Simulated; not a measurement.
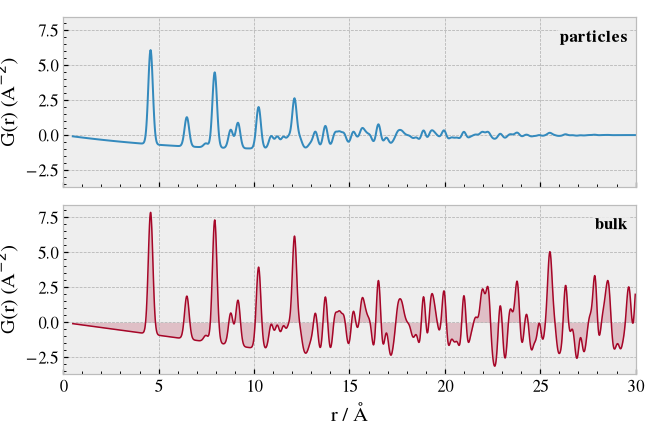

The curve is a calculated X-ray PDF: distances of the static structure, each pair weighted by the product of the atomic numbers (X-ray weights at Q = 0), broadened by Gaussians with σ = 0.12 Å, for spherical particles of Ba with the bulk structure: the bulk G(r) is multiplied by the envelope of a sphere of diameter D, 1 − 3r/2D + r³/2D³, with no surface relaxation. The number density is 0.0147 atoms per Å³. It is based on the input geometry of an electronic-structure calculation (not necessarily at equilibrium); the starting structure was generated, so it need not be a known form of this composition.

How large are the particles?

Answer. About 30 Å (3.0 nm): the signal is half of the bulk amplitude at r ≈ 10.4 Å and vanishes at r = D, fading from view somewhat earlier.

Roughly how many atoms does one particle hold?

Answer. About 210 (number density 0.0147 Å⁻³ times πD³/6).

Time and hardware: the calculation behind this (4 atoms in its input) took 4.4 s on 2 threads (processor not recorded). The program was a development build.
